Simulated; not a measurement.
# SnS2: single-point calculation

System: SnS2 (3 atoms in the cell).
Method: DFT, HSE06, plane waves, PAW, no spin polarisation (unnamed code).

The structure was built on a prototype by a generator. The geometry comes from this level: r2scan-rvv10. Figures and captions count atoms from 1; the log counts them from 0 in places.

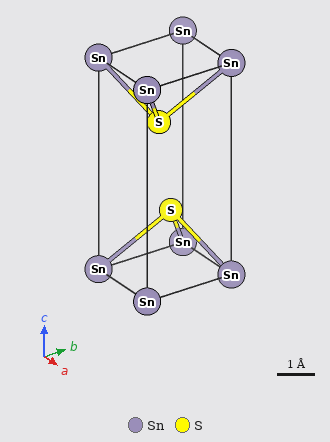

**Figure 1.** The structure (ball-and-stick view of the cell of the calculation, seen slightly off an axis).

## Input
```yaml
crystal:
  lattice:
    - [3.6607548079, 0.0, 0.0]
    - [-1.8303774039, 3.1703066607, 0.0]
    - [0.0, 0.0, 5.9617808818]
  atoms:
    - { symbol: Sn, position: [0.0, 0.0, 0.0] }
    - { symbol: S, position: [0.3333333333, 0.6666666667, 0.2455905346] }
    - { symbol: S, position: [0.6666666667, 0.3333333333, 0.7544094654] }
kpoints:
  mp_grid: { grid: [6, 6, 2] }
  band_path:
    path:
      - [0.0, 0.0, 0.0]
      - [0.5, 0.0, 0.0]
      - [0.3333333333, 0.3333333333, 0.0]
      - [0.0, 0.0, 0.5]
      - [0.5, 0.0, 0.5]
      - [0.3333333333, 0.3333333333, 0.5]
      - [-0.078125, 0.15625, 0.0]
      - [0.0, 0.463542, 0.322917]
      - [0.0, -0.5, 0.25]
    npoints: 1
hamiltonian:
  xc: hse06
scf:
  occupations: { method: fixed }
  n_extra_bands: 4
output:
  forces: true
  stress: true
  eigenvalues: true
```

Run as:
```bash
dft run input.yaml --threads 4 --pin off --max-ram 5529MiB --backend cpu --events-out ev --progress --plain --runs-dir out
```

## The program's output
```
Warning: output.stress: scf.convergence.dr2_threshold = 1e-7 eV (the SCF's general default) is looser than the 3e-10 eV advised for a printed stress (1e-10 eV for each atom of the cell: 3). What an SCF threshold leaves in a stress goes as its square root, and in the free energy as the threshold itself, and one threshold admits the most on a small cell: of the crystals measured, under no hybrid functional and no lock of the moments, on runs that ended without the residual-converged pass, on stresses that held no estimate of that error, the worst erred by over 100 MPa in a component at 1e-7 eV an atom and by under 5 at 1e-10. Set scf.convergence.dr2_threshold to 3e-10 eV or tighter. The threshold is an SCF's pass mark: one that does not reach it within its budget of iterations ends unconverged, or closes short of it on a stop that the run arms, and scf.convergence.dr2_threshold's page says what that costs each kind of run
Warning: output.stress: scf.exx.energy_threshold = 1e-6 eV is looser than the 3e-8 eV advised for a stress under a hybrid functional (1e-8 eV for each atom of the cell: 3). Every SCF of the exchange loop can meet its threshold on dr2 while the loop round them stops early: no threshold on dr2 bounds what that leaves in the stress. Set scf.exx.energy_threshold to 3e-8 eV or tighter. The threshold is the loop's pass mark: a loop that does not reach it within its budget of cycles ends unconverged, and scf.exx.energy_threshold's page has the law
scf.n_extra_bands = 4 over 13 filled bands (N_el = 26.0): the run solves 17 bands
Engine: dft, aarch64-unknown-linux-gnu
Pseudopotentials: kind: paw
Pseudopotential: Sn, paw, valence charge 14, recommended cutoff 420 eV (normal), Sn.paw
Pseudopotential: S, paw, valence charge 6, recommended cutoff 420 eV (normal), S.paw
Functional definition: HSE06
  parameter a = 0.25
  parameter omega = 0.11/bohr
  exchange = pbe_x - a*pbe_x_sr(omega) + a*exact_x_sr(omega)
  correlation = pbe_c
davidson cushion auto → on  (no smearing: the cushion is to keep the highest requested band from converging to the state above it; pin scf.eigensolver.cushion to override)
Crystal: 3 atoms, lattice volume = 69.191 Å³
Basis set: ecut = 420 eV, 1327 PW (Γ), exchange–correlation on 50×50×80 points (8 copies of the dense FFT grid, shifted against one another)
Bands: 17, of which v1, the nominal top of the filled ones, is band 13 counted from 1 (12 counted from 0)
Symmetry: 12 space group operations
Space group: P-3m1 (ITA 164), of the structure as read, at distance tolerance 4.1e-5 Å
k-points: 14 of 72
Non-local potential: Sn, projectors of the file, l = 0: 2, l = 1: 2, l = 2: 2, l = 3: 2
Non-local potential: S, projectors of the file, l = 0: 2, l = 1: 2, l = 2: 2
PAW form: soft (Blöchl's): semilocal exchange-correlation on the pseudo side does not see the compensation charge
PAW frozen core: Sn, regenerated for the run's functional, and the local potential with it (the file was generated under x = pbe(κ = 0.804, μ = 0.2195149727645171), c = pbe(β = 0.06672455060314922))
PAW frozen core: S, regenerated for the run's functional, and the local potential with it (the file was generated under x = pbe(κ = 0.804, μ = 0.2195149727645171), c = pbe(β = 0.06672455060314922))
PAW one-centre angular grid: Sn, 590 points (default); XC on 64 Gauss nodes
PAW one-centre angular grid: S, 110 points (default); XC on 64 Gauss nodes
Initial density: superposition of atomic densities (neutral atoms: chi_scale 0, normalization atom), corrected by the library's trained network
Initial wavefunctions: pseudopotential atomic-orbital guess
Functional: x = pbe(κ = 0.804, μ = 0.2195149727645171), c = pbe(β = 0.06672455060314922), warm-up for x = pbe(κ = 0.804, μ = 0.2195149727645171) + 0.25 (exact − pbe) at short range (hse, ω = 0.20786987370883472 Å⁻¹), c = pbe(β = 0.06672455060314922); HSE06 as pw.x's `hse` composes it (authors' and Libxc's form: `xc: wpbeh`)
SCF iter   1: F=—  HF=-7829.426793 eV  |F-HF|=—  |Δ(HF+E_count)|=         —  Δρ=1.32e-3  dr2=1.12e-3  ethr=1.77e-3  ⟨swp⟩=7.9  Hψ=1128  notcnv=0
preconditioner: auto → none  [insulator: Δε(μ)=1.518 eV  Ē_g=16.070 eV  n_scr=22 (ndim 8)  ℏωp=22.8 eV  f_vac=0.027]
SCF iter   2: F=—  HF=-7829.427352 eV  |F-HF|=—  |Δ(HF+E_count)|=   5.59e-4  Δρ=6.10e-4  dr2=2.72e-4  ethr=4.30e-6  ⟨swp⟩=5.9  Hψ=953  notcnv=0  defer=2
SCF iter   3: F=-7829.427455 eV  HF=-7829.427427 eV  |F-HF|=2.83e-5  |Δ(HF+E_count)|=   7.48e-5  Δρ=3.70e-4  dr2=7.60e-5  ethr=1.05e-6  ⟨swp⟩=4.1  Hψ=688  notcnv=0
SCF 1 stopped early in 3 iterations: F = -7829.427455 eV  dr2 = 7.60e-5
  greatest PAW one-centre occupation: 0.993 electrons in one spin orbital (limit 2), on the Sn atom at site 0 (counted from 0), in its partial waves of l = 2
Initial density: handed on by an earlier stage of this run
Initial wavefunctions: those handed on with the density
Functional: x = pbe(κ = 0.804, μ = 0.2195149727645171) + 0.25 (exact − pbe) at short range (hse, ω = 0.20786987370883472 Å⁻¹), c = pbe(β = 0.06672455060314922); HSE06 as pw.x's `hse` composes it (authors' and Libxc's form: `xc: wpbeh`)
Exchange kernel: α = 0.2500, screened, ω = 0.2079 Å⁻¹, Wigner–Seitz truncation, v(0) = 1022.0156 eV·Å³, q-mesh 6×6×2, nearest image of the exchange supercell L = 11.92 Å, pair-density grid 15×15×25, without the augmentation charges, whose exchange is taken in its separable form by FFT convolution over the k-point mesh (sized by the pseudopotential files, 24×24×40 at the most), smooth part of the exact exchange by density-matrix convolution
Frozen-core exchange: fock
SCF iter   1: F=—  HF=-7834.664764 eV  |F-HF|=—  |Δ(HF+E_count)|=         —  Δρ=6.15e-3  dr2=1.80e-2  ethr=2.92e-6  ⟨swp⟩=7.5  Hψ=1270  notcnv=0
preconditioner: auto → none  [insulator: Δε(μ)=2.396 eV  Ē_g=18.120 eV  n_scr=22 (ndim 8)  ℏωp=22.8 eV  f_vac=0.027]
SCF iter   2: F=—  HF=-7834.660336 eV  |F-HF|=—  |Δ(HF+E_count)|=   4.43e-3  Δρ=2.70e-3  dr2=4.32e-3  ethr=2.92e-6  ⟨swp⟩=4.9  Hψ=914  notcnv=0
SCF iter   3: F=—  HF=-7834.669065 eV  |F-HF|=—  |Δ(HF+E_count)|=   8.73e-3  Δρ=1.69e-3  dr2=2.37e-3  ethr=2.92e-6  ⟨swp⟩=5.0  Hψ=873  notcnv=0
iter 4 solved again at ethr=3.98e-8 eV; its pass at ethr=2.92e-6 eV (dr2=1.04e-5 eV) is discarded
SCF iter   4: F=—  HF=-7834.668416 eV  |F-HF|=—  |Δ(HF+E_count)|=   6.49e-4  Δρ=1.54e-4  dr2=4.28e-5  ethr=3.98e-8  ⟨swp⟩=3.5  Hψ=1363  notcnv=0
SCF iter   5: F=—  HF=-7834.668610 eV  |F-HF|=—  |Δ(HF+E_count)|=   1.93e-4  Δρ=1.75e-4  dr2=3.96e-5  ethr=3.98e-8  ⟨swp⟩=5.1  Hψ=882  notcnv=0
SCF iter   6: F=-7834.668597 eV  HF=-7834.668599 eV  |F-HF|=2.01e-6  |Δ(HF+E_count)|=   1.04e-5  Δρ=3.36e-5  dr2=4.07e-6  ethr=3.98e-8  ⟨swp⟩=4.4  Hψ=779  notcnv=0
SCF 2 stopped early in 6 iterations: F = -7834.668597 eV  dr2 = 4.07e-6
  Residual-converged pass: ⟨swp⟩=4.0  Hψ=724  notcnv=0  max |occ|·‖R‖ = 6.5e-6 eV (tolerance 6.7e-6 eV)  dr2=4.08e-6  dr2_onsite=5.13e-8  max |Δocc| = 0.0e0
hybrid outer 1: dexx = +1.036e-2 eV, tail = 4.69e-5 eV
Exchange kernel: α = 0.2500, screened, ω = 0.2079 Å⁻¹, Wigner–Seitz truncation, v(0) = 1022.0156 eV·Å³, q-mesh 6×6×2, nearest image of the exchange supercell L = 11.92 Å, pair-density grid 15×15×25, without the augmentation charges, whose exchange is taken in its separable form by FFT convolution over the k-point mesh (sized by the pseudopotential files, 24×24×40 at the most), smooth part of the exact exchange by density-matrix convolution
Frozen-core exchange: fock
SCF iter   1: F=—  HF=-7834.668409 eV  |F-HF|=—  |Δ(HF+E_count)|=         —  Δρ=1.91e-5  dr2=2.80e-7  ethr=9.03e-7  ⟨swp⟩=3.4  Hψ=565  notcnv=0
preconditioner: auto → none  [insulator: Δε(μ)=2.418 eV  Ē_g=18.162 eV  n_scr=22 (ndim 8)  ℏωp=22.8 eV  f_vac=0.027]
SCF iter   2: F=—  HF=-7834.668410 eV  |F-HF|=—  |Δ(HF+E_count)|=   8.57e-7  Δρ=1.50e-5  dr2=1.32e-7  ethr=9.00e-10  ⟨swp⟩=5.9  Hψ=1060  notcnv=0  defer=11
SCF iter   3: F=—  HF=-7834.668410 eV  |F-HF|=—  |Δ(HF+E_count)|=   3.06e-8  Δρ=5.72e-6  dr2=9.99e-9  ethr=4.74e-10  ⟨swp⟩=3.9  Hψ=637  notcnv=0
SCF iter   4: F=—  HF=-7834.668410 eV  |F-HF|=—  |Δ(HF+E_count)|=   3.16e-8  Δρ=1.67e-6  dr2=3.52e-9  ethr=2.71e-11  ⟨swp⟩=5.3  Hψ=867  notcnv=0
SCF iter   5: F=-7834.668410 eV  HF=-7834.668410 eV  |F-HF|=1.91e-11  |Δ(HF+E_count)|=   1.14e-9  Δρ=1.70e-7  dr2=5.55e-11  ethr=1.30e-11  ⟨swp⟩=3.6  Hψ=648  notcnv=0
SCF 3 converged in 5 iterations: F = -7834.668410 eV  dr2 = 5.55e-11
  Residual-converged pass: ⟨swp⟩=3.0  Hψ=643  notcnv=0  max |occ|·‖R‖ = 5.4e-7 eV (tolerance 5.4e-7 eV)  dr2=6.11e-11  dr2_onsite=2.65e-12  max |Δocc| = 0.0e0
```

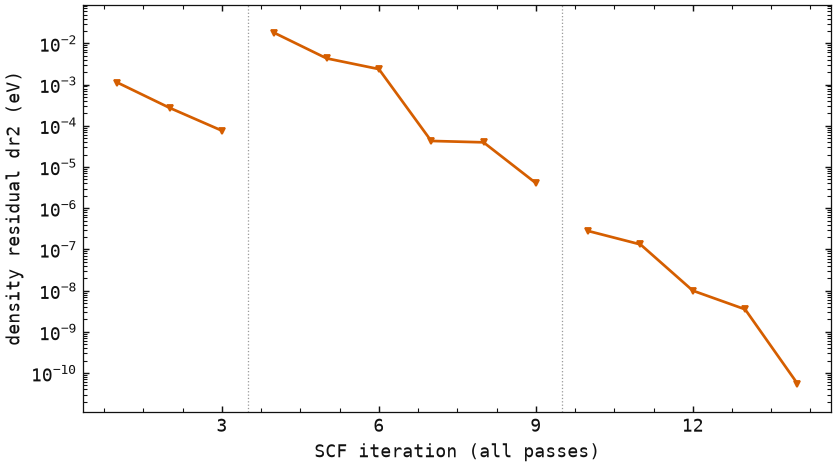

**Figure 2.** Convergence of the self-consistent field: density residual dr2 against the SCF iteration. The run starts with a semilocal functional; after that each stretch between dotted lines is one SCF of the hybrid functional between two exact rebuilds of the exchange operator by the outer loop. Early passes are stopped at a loose threshold. The passes take 3, 6 and 5 iterations.

```
hybrid outer 2: dexx = +3.826e-7 eV, tail = 6.75e-9 eV, Δε = 2.29e-3 eV (about 4.99e-5 eV left of the loop's levels), ΔF = 7.90e-4 eV/Å (tail 2.43e-4)
the search or the solves at the SCF's close seem to have found levels that the self-consistency loop had missed (the run counts 1). By its estimate they hold under 1e-12 electrons; where the run keeps them, the occupations were computed again with them
NSCF: frozen V_eff on 9 k-points
hybrid SCF converged: 2 outer / 11 inner (+3 warm-up), last move |dexx| = 3.83e-7 eV, tail = 6.75e-9 eV
Stability not checked: this state was not tested for a lower state beside it, because the functional holds exact exchange (a hybrid, or Hartree-Fock), whose exchange loop this test does not read (fock_operator; see scf.lower_state_search)
Free energy (F): -7834.668410 eV
Frozen-core exchange: fock
Harris-Foulkes:  -7834.668410 eV  (|F-HF|=1.91e-11)
Internal energy: -7834.668410 eV  (E = F + TS)
E sigma→0 (E₀):  -7834.668410 eV
Fermi energy:    5.573754 eV
--- Per-component energies (eV) ---
  E_band       = -167.849714
  E_kinetic    = 399.438116
  E_local      = -1631.224955  (includes V_loc(G=0)·N_el)
  E_nonlocal   = 26.012298
  E_hartree    = 862.690173
  E_xc         = -454.543939
  E_vxc        = -215.417437  (∫ρ·V_xc dr)
  E_exx        = -59.131153  (= α·E_x^exact, valence–valence)
  E_paw        = -5410.678562  (= ΣΔE_a)
  E_vpaw       = -353.775414  (= ΣTr[D̂ρ^β])
  E_aug_tail   = 0.000002  (compensation charges beyond the density's cutoff)
  E_ewald      = -1567.302567
  E_core_change = 0.072176  (= ΣΔE_core)
  E_smearing   = -0.000000  (= −TS)
  E_closure    = 0.000001  (closes the sum)
  Σ components = -7834.668410   (vs F -7834.668410, Δ=0.00e0)
--- Forces (eV/Å), atoms counted from 1 ---
  atom   1  Sn     0.00000000     0.00000000     0.00000000
  atom   2  S     -0.00000000    -0.00000000    -0.25528248
  atom   3  S      0.00000000     0.00000000     0.25528248
  max |Σ_I F_I| component: 3.70e-17 eV/Å
--- Stress (GPa, compression-positive) ---
       -0.100680      -0.000000       0.000000
        0.000000      -0.100680       0.000000
        0.000000       0.000000      -0.139329
  P = ⅓ Tr σ = -0.1136 GPa (-1.136 kbar)
--- Band table (eV; the first three rows and the last of 14) ---
  k-point 0: bands = ["-17.2506", "-17.2506", "-17.1808", "-17.1567", "-17.1567", "-9.4653", "-7.2902", "-0.3294", "4.9565", "4.9565", "5.3020", "5.3020", "5.5738", "8.5020", "10.2227", "12.1440", "12.1440"]
  k-point 1: bands = ["-17.2506", "-17.2506", "-17.1806", "-17.1567", "-17.1567", "-9.3033", "-7.6343", "0.7739", "3.6658", "4.8768", "4.8768", "5.4230", "5.4230", "9.6284", "10.2957", "11.8980", "11.8980"]
  k-point 2: bands = ["-17.2714", "-17.2390", "-17.1717", "-17.1616", "-17.1520", "-9.1340", "-7.0701", "-0.2673", "2.9888", "4.1476", "4.2274", "5.5383", "5.5403", "9.4723", "11.1011", "12.2138", "12.6966"]
  k-point 13: bands = ["-17.2828", "-17.2828", "-17.1514", "-17.1514", "-17.1292", "-6.8111", "-6.8111", "-1.9257", "1.2934", "1.2934", "1.8488", "5.2428", "5.2428", "9.6961", "12.1608", "12.1608", "14.0296"]
```

## File bands.tsv
```
# k_distance	band_0	band_1	band_2	band_3	band_4	band_5	band_6	band_7	band_8	band_9	band_10	band_11	band_12	band_13	band_14	band_15	band_16
# fermi_ev = 5.573754
# lock_threshold_ev = 1e-6
# [0, 0, 0] at k_distance = 0.000000
# [0.5, 0, 0] at k_distance = 0.990943
# [0.3333333333, 0.3333333333, 0] at k_distance = 1.563064
# [0, 0, 0.5] at k_distance = 2.822815
# [0.5, 0, 0.5] at k_distance = 3.813758
# [0.3333333333, 0.3333333333, 0.5] at k_distance = 4.385879
# [-0.078125, 0.15625, 0] at k_distance = 5.548646
# [0, 0.463542, 0.322917] at k_distance = 6.326461
# [0, -0.5, 0.25] at k_distance = 8.237636
# levels_relative_to = fermi_ev
# free_energy_ev = -7834.668410
# largest_residual_norms_ev = 5.501e-4 1.202e-4 1.289e-4 1.679e-4 1.573e-4 1.784e-4 2.279e-4 4.941e-4 9.001e-4 1.001e-3 6.476e-4 8.367e-4 8.076e-4 9.072e-4 9.511e-4 1.069e-3 8.922e-4
0.000000	-22.824350	-22.824350	-22.754535	-22.730443	-22.730443	-15.039032	-12.863959	-5.903135	-0.617275	-0.617275	-0.271761	-0.271761	0.000000	2.928295	4.648964	6.570216	6.570216
0.990943	-22.913522	-22.796427	-22.764677	-22.697094	-22.692444	-13.001547	-12.288863	-7.266035	-4.653480	-2.808935	-2.666471	-0.913337	-0.221076	2.581959	5.564402	7.071688	7.419851
1.563064	-22.856426	-22.856426	-22.725168	-22.725168	-22.703130	-12.401931	-12.401931	-7.580712	-3.782500	-3.782500	-3.382535	-1.331079	-1.331079	3.111641	8.250430	8.250430	9.043152
2.822815	-22.824366	-22.824366	-22.754350	-22.730463	-22.730463	-14.877102	-13.208055	-4.799874	-1.907975	-0.696966	-0.696966	-0.150710	-0.150710	4.054671	4.721933	6.324261	6.324261
3.813758	-22.913786	-22.796453	-22.764754	-22.696930	-22.692438	-12.907950	-12.357605	-7.424128	-5.084828	-2.518024	-1.901636	-0.687970	-0.537350	2.418581	5.778828	6.753420	7.457809
4.385879	-22.856588	-22.856588	-22.725180	-22.725180	-22.702985	-12.384820	-12.384820	-7.499419	-4.280310	-4.280310	-3.724943	-0.330992	-0.330992	4.122378	6.587030	6.587030	8.455830
5.548646	-22.837543	-22.816948	-22.746760	-22.735826	-22.727292	-14.819310	-12.714156	-5.847105	-1.966818	-1.659987	-0.506475	-0.340900	0.021777	3.802841	5.587222	6.149424	7.030619
6.326461	-22.912503	-22.796533	-22.764358	-22.697712	-22.693236	-12.997235	-12.320991	-7.360208	-4.891115	-2.543034	-2.174283	-0.719532	-0.447253	2.338037	5.764827	7.390404	7.544609
8.237636	-22.913656	-22.796449	-22.764714	-22.697016	-22.692441	-12.957795	-12.320094	-7.349043	-4.883071	-2.596501	-2.420793	-0.672238	-0.377054	2.388326	5.651893	7.371470	7.764996
```

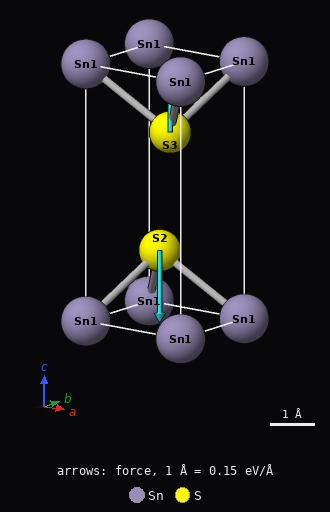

**Figure 3.** Forces on the atoms as teal arrows (ball-and-stick view of the cell of the calculation, seen slightly off an axis; atoms are numbered from 1 in the order of the input). The largest act on S2, S3 (0.26 eV/Å). The geometry is not a stationary point of this energy.

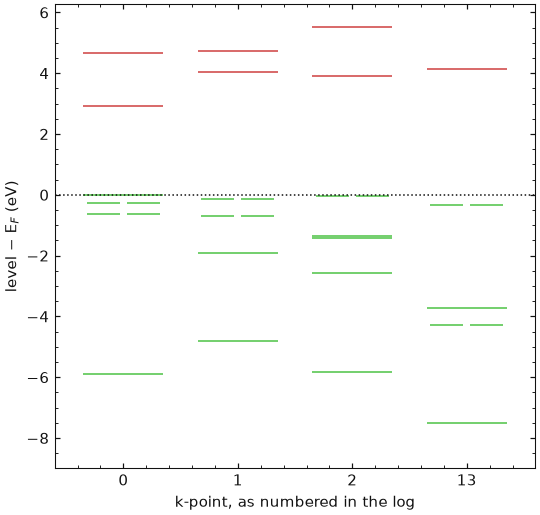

**Figure 4.** Kohn–Sham levels near the Fermi level (dotted) at the few k-points that the log prints; levels within 0.02 eV of each other stand side by side. Among these points the highest filled and lowest empty levels are 2.93 eV apart; the gap on the full mesh, 2.42 eV, has an edge at a point that isn't printed.

## Results in brief

| quantity | value |
| --- | --- |
| outcome | converged |
| space group (tolerance 0.01 Å) | P-3m1 (164) |
| electrons treated | 26 |
| free energy | −7834.6684 eV |
| Fermi energy | 5.574 eV |
| gap on the k-point mesh | 2.42 eV |
| pressure | −0.11 GPa |
| largest force (length of the vector) | 0.255 eV/Å |
| hardware | 4 threads of Arm Neoverse V2, 24 GiB of memory available, shared host |
| wall time | 22 s (CPU time 79 s) |
| peak memory | 1 GiB |

## Notes

Warnings of the run: the exchange loop's threshold is looser than advised for the stress; the SCF threshold is looser than advised for the printed stress.
